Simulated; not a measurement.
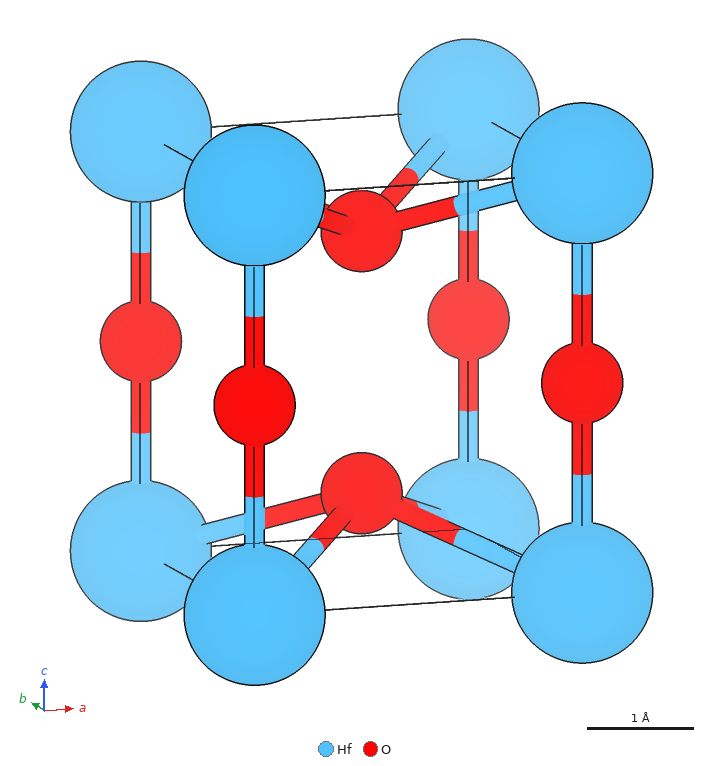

Drawn in the ball-and-stick manner and seen slightly off an axis. The box is the conventional unit cell; atoms on or close to its faces, edges and corners are drawn wherever they repeat. Cell: a = 3.29 Å, b = 3.29 Å, c = 4.05 Å, α = 90.00°, β = 90.00°, γ = 90.00°.

It goes back to a structure type filled with these elements by a generator (whether the compound takes this form wasn't checked). Earlier steps of the study, as a rule a relaxation of our own, may have changed the cell and positions, so they can lie some per cent off the listed ones. It was the input of a calculation with the program.

Question: Caption:

Answer: The formula is HfO3. It takes space group P4/mmm (No. 123) on a primitive tetragonal lattice. In the cell are 1 Hf, 3 O, which makes 1 formula unit. With all contacts inside bonding distance counted, the coordination numbers are Hf 10 and O 2 to 5 (mean 4.0). Some metal-metal contacts may not be counted.

Theory: DFT PBE, scalar-relativistic, plane waves, PAW. Numerical settings: a basis cut at 420 eV, k-point mesh 14×14×12, Gaussian smearing of 0.1 eV, no spin polarisation.

Question: How large a gap does the method give, if there is one?

Answer: No gap: in this calculation bands cross the Fermi level.

Question: What does a Bader analysis give?

Answer: Hf +2.51 e; O -1.13 to -0.69 e.

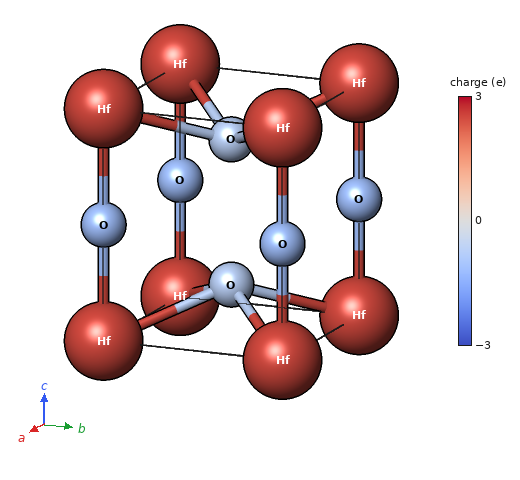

The atoms coloured by those charges. The run's cell of 4 atoms is drawn.

Question: Does this geometry sit at a stationary point of the energy?

Answer: Yes. All forces vanish to within 0.01 eV/Å. The pressure is 0.0 GPa, close to zero.

Time and hardware: the PBE single point behind this (4 atoms in its input) took 2.3 min (wall time) on one thread of AMD EPYC (Zen 3), with a peak memory of 0.61 GiB. Command: `dft run input.yaml --threads 1 --pin off --max-ram 2560MiB --backend cpu --events-out ev --progress --plain --runs-dir out`. The host was shared, and the program was a development build.
